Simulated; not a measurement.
Run report: WS₂, band-structure calculation (part 2 of 2)

WS₂ (6 atoms in the cell); DFT, PBE, plane waves, PAW, no spin polarisation; cutoff 420 eV, 12×12×2 k-mesh, Fermi–Dirac smearing of 0.02 eV. The structure was built on a prototype by a generator. The geometry comes from this level: r2scan-rvv10 (a point of a series of strains). It belongs to a series of runs on one base structure; here: hydrostatic strain -2.0%.

Geometry of the input (Å; fractional positions):
```
3.1065  0.0000  0.0000
-1.5533  2.6903  0.0000
0.0000  0.0000  12.2412
W  0.3333  0.6667  0.2500
W  0.6667  0.3333  0.7500
S  0.6667  0.3333  0.3792
S  0.6667  0.3333  0.1208
S  0.3333  0.6667  0.8792
S  0.3333  0.6667  0.6208
```

### File rho_z.tsv, continued
```
7.344749	4.295564e-1
7.480763	4.463343e-1
7.616777	4.658343e-1
7.752791	4.928004e-1
7.888805	5.178896e-1
8.024819	5.290200e-1
8.160833	5.265654e-1
8.296847	5.345449e-1
8.432861	5.922727e-1
8.568874	7.239179e-1
8.704888	9.115249e-1
8.840902	1.096037e0
8.976916	1.220423e0
9.112930	1.273230e0
9.248944	1.273230e0
9.384958	1.220423e0
9.520972	1.096037e0
9.656985	9.115249e-1
9.792999	7.239179e-1
9.929013	5.922727e-1
10.065027	5.345449e-1
10.201041	5.265654e-1
10.337055	5.290200e-1
10.473069	5.178896e-1
10.609083	4.928004e-1
10.745096	4.658343e-1
10.881110	4.463343e-1
11.017124	4.295564e-1
11.153138	4.011123e-1
11.289152	3.511886e-1
11.425166	2.839347e-1
11.561180	2.132675e-1
11.697194	1.523368e-1
11.833208	1.072270e-1
11.969221	7.767186e-2
12.105235	6.127756e-2
```

### File v_z.tsv
```
# z_ang	v_es[eV]	v_tot[eV]
# format = dft-planar-average/11
# xc	pbe
# density_cutoff_ev	1680
# datasets	W=:simpson_from_first_knot:soft	S=:simpson_from_first_knot:soft
# lattice	3.106547367	-0.000000000	0.000000000
# lattice	-1.553273684	2.690348938	0.000000000
# lattice	0.000000000	0.000000000	12.241249141
# sites	6
# site	74	0.000000000	1.793565959	3.060312285
# site	74	1.553273684	0.896782979	9.180936856
# site	16	1.553273684	0.896782979	4.641662020
# site	16	1.553273684	0.896782979	1.478962551
# site	16	0.000000000	1.793565959	10.762286591
# site	16	0.000000000	1.793565959	7.599587122
0.000000	1.640308e1	1.068087e1
0.136014	1.630739e1	1.042973e1
0.272028	1.600443e1	9.664544e0
0.408042	1.543683e1	8.439947e0
0.544056	1.449771e1	6.721442e0
0.680069	1.293332e1	4.260756e0
0.816083	1.062768e1	1.066943e0
0.952097	8.035274e0	-2.326544e0
1.088111	5.861648e0	-5.283241e0
1.224125	4.448585e0	-7.471249e0
1.360139	3.658138e0	-8.888441e0
1.496153	3.262117e0	-9.650872e0
1.632167	3.134836e0	-9.856695e0
1.768180	3.284010e0	-9.551822e0
1.904194	3.799081e0	-8.799895e0
2.040208	4.557079e0	-7.919895e0
2.176222	4.800686e0	-7.725359e0
2.312236	3.771581e0	-8.981323e0
2.448250	1.540828e0	-1.168145e1
2.584264	-1.171616e0	-1.503921e1
2.720278	-3.692562e0	-1.821179e1
2.856291	-5.597002e0	-2.061760e1
2.992305	-6.613303e0	-2.190468e1
3.128319	-6.613303e0	-2.190468e1
3.264333	-5.597002e0	-2.061760e1
3.400347	-3.692562e0	-1.821179e1
3.536361	-1.171616e0	-1.503921e1
3.672375	1.540828e0	-1.168145e1
3.808389	3.771581e0	-8.981323e0
3.944403	4.800686e0	-7.725359e0
4.080416	4.557079e0	-7.919895e0
4.216430	3.799081e0	-8.799895e0
4.352444	3.284010e0	-9.551822e0
4.488458	3.134836e0	-9.856695e0
4.624472	3.262117e0	-9.650872e0
4.760486	3.658138e0	-8.888441e0
4.896500	4.448585e0	-7.471249e0
5.032514	5.861648e0	-5.283241e0
5.168527	8.035274e0	-2.326544e0
5.304541	1.062768e1	1.066943e0
5.440555	1.293332e1	4.260756e0
5.576569	1.449771e1	6.721442e0
5.712583	1.543683e1	8.439947e0
5.848597	1.600443e1	9.664544e0
5.984611	1.630739e1	1.042973e1
6.120625	1.640308e1	1.068087e1
6.256638	1.630739e1	1.042973e1
6.392652	1.600443e1	9.664544e0
6.528666	1.543683e1	8.439947e0
6.664680	1.449771e1	6.721442e0
6.800694	1.293332e1	4.260756e0
6.936708	1.062768e1	1.066943e0
7.072722	8.035274e0	-2.326544e0
7.208736	5.861648e0	-5.283241e0
7.344749	4.448585e0	-7.471249e0
7.480763	3.658138e0	-8.888441e0
7.616777	3.262117e0	-9.650872e0
7.752791	3.134836e0	-9.856695e0
7.888805	3.284010e0	-9.551822e0
8.024819	3.799081e0	-8.799895e0
8.160833	4.557079e0	-7.919895e0
8.296847	4.800686e0	-7.725359e0
8.432861	3.771581e0	-8.981323e0
8.568874	1.540828e0	-1.168145e1
8.704888	-1.171616e0	-1.503921e1
8.840902	-3.692562e0	-1.821179e1
8.976916	-5.597002e0	-2.061760e1
9.112930	-6.613303e0	-2.190468e1
9.248944	-6.613303e0	-2.190468e1
9.384958	-5.597002e0	-2.061760e1
9.520972	-3.692562e0	-1.821179e1
9.656985	-1.171616e0	-1.503921e1
9.792999	1.540828e0	-1.168145e1
9.929013	3.771581e0	-8.981323e0
10.065027	4.800686e0	-7.725359e0
10.201041	4.557079e0	-7.919895e0
10.337055	3.799081e0	-8.799895e0
10.473069	3.284010e0	-9.551822e0
10.609083	3.134836e0	-9.856695e0
10.745096	3.262117e0	-9.650872e0
10.881110	3.658138e0	-8.888441e0
11.017124	4.448585e0	-7.471249e0
11.153138	5.861648e0	-5.283241e0
11.289152	8.035274e0	-2.326544e0
11.425166	1.062768e1	1.066943e0
11.561180	1.293332e1	4.260756e0
11.697194	1.449771e1	6.721442e0
11.833208	1.543683e1	8.439947e0
11.969221	1.600443e1	9.664544e0
12.105235	1.630739e1	1.042973e1
```

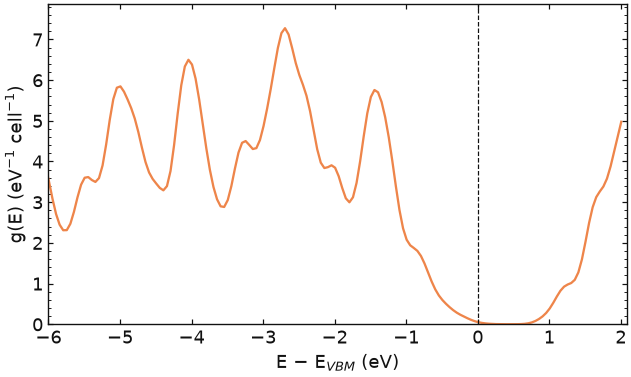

Figure 1. Density of states (the curve is built from the levels of the k mesh with Gaussians 0.3 eV wide, which also blur the band edges), with energies from the valence-band top. There is a gap of 0.95 eV on the k-point mesh. The curves stop near 1.6 eV above the Fermi level, where the computed bands end. Small ripples come from the finite k-point mesh.

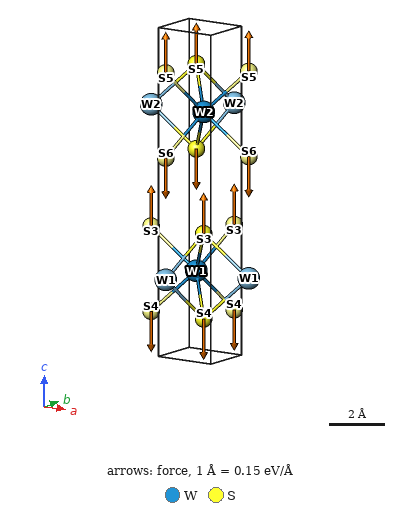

Figure 2. Forces on the atoms as orange arrows (ball-and-stick view of the cell of the calculation, seen slightly off an axis; neighbours outside the cell are drawn fainter; atoms are numbered from 1 in the order of the input). The largest act on all 4 S atoms (0.23 eV/Å). The geometry is not a stationary point of this energy.

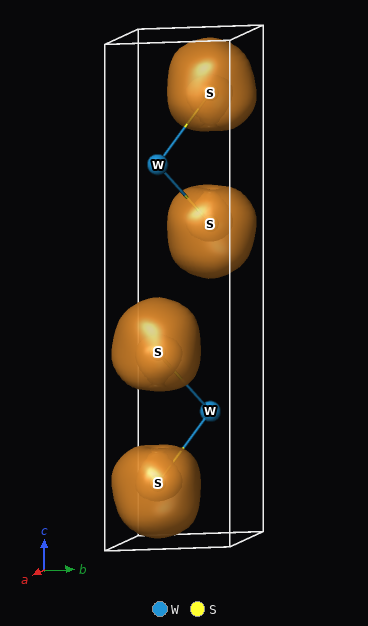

Figure 3. Isosurface of the electron localisation function at 0.7 (orange), seen slightly off an axis. Only the valence region is drawn (cores and ρ < 0.01 e/Å³ removed). Sticks mark near contacts. The outline is the cell set on symmetry axes. Values along some short contacts: W–S (2.39 Å): the ELF is about 0.50 at the midpoint. The plotted fields are those of the smooth pseudo-waves, so they aren't physical inside the PAW spheres.

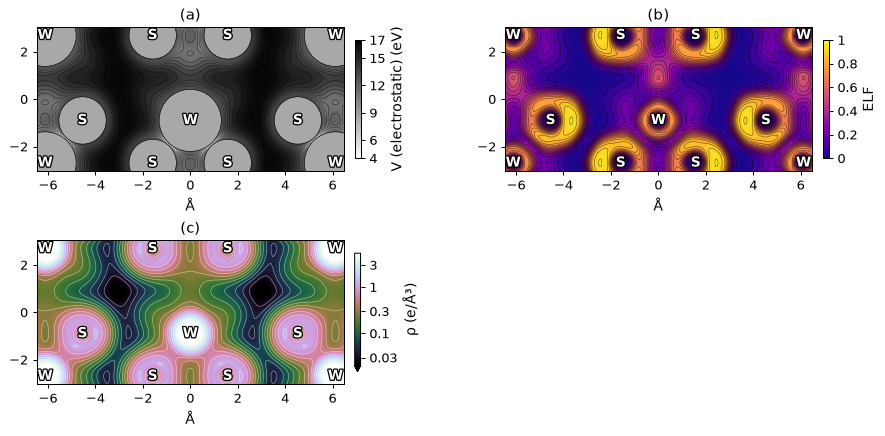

Figure 4. (a) electrostatic potential (local pseudopotential plus Hartree) felt by an electron; (b) electron localisation function; (c) valence pseudo-density on the (110) plane of the conventional cell. Grey discs, where drawn, cover atomic cores. W–S (2.39 Å): ρ is about 0.65 e/Å³ halfway; the ELF is about 0.50 at the midpoint. Away from the nuclei the density in this plane falls to 0.02 e/Å³ at its lowest. The ELF has a maximum of about 0.55 in the space between the atoms. The strong features right at W lie inside the PAW spheres (semicore, d or f shells) and say nothing about bonding. Outside the cores the potential energy rises away from the atoms and is highest about 2.3 Å from the nearest atoms; outside the discs it spans about 12 eV, and its zero is arbitrary.

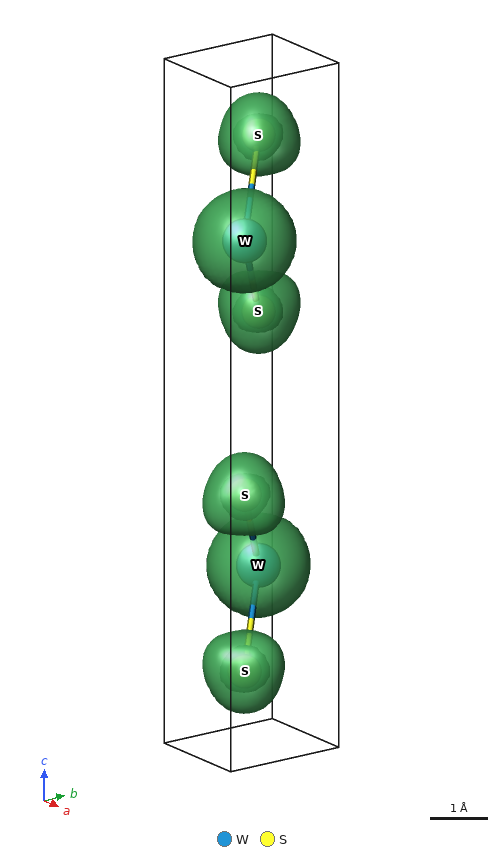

Figure 5. Isosurface of the valence charge density (pseudo) at 1 e/Å³ (green), seen slightly off an axis. Sticks mark near contacts. The outline is the cell set on symmetry axes. At this value the density breaks into separate islands; it holds about 45 % of the electrons treated as valence (semicore included). It is pinched off along the W–S (2.39 Å) contacts. On the grid the lowest density along these lines, outside the cores, is 0.64 e/Å³ (W–S, 2.39 Å).

### Summary

```tsv
quantity	value
outcome	converged
space group (tolerance 0.01 Å)	P6₃/mmc (194)
electrons treated	52
free energy	−24382.5972 eV
Fermi energy	12.776 eV
gap on the k-point mesh	0.95 eV
pressure	8.76 GPa
largest force (length of the vector)	0.231 eV/Å
wall time	3.3 s (CPU time 6.2 s)
peak memory	0.56 GiB
```

### Remarks

Spin–orbit coupling is left out, which matters for W. The cell is under a pressure of 8.8 GPa at this level, so it is not at its volume of zero pressure.

Hardware: 2 threads of AMD EPYC 7R13 (Zen 3). The host was shared with other jobs. The program was a development build.
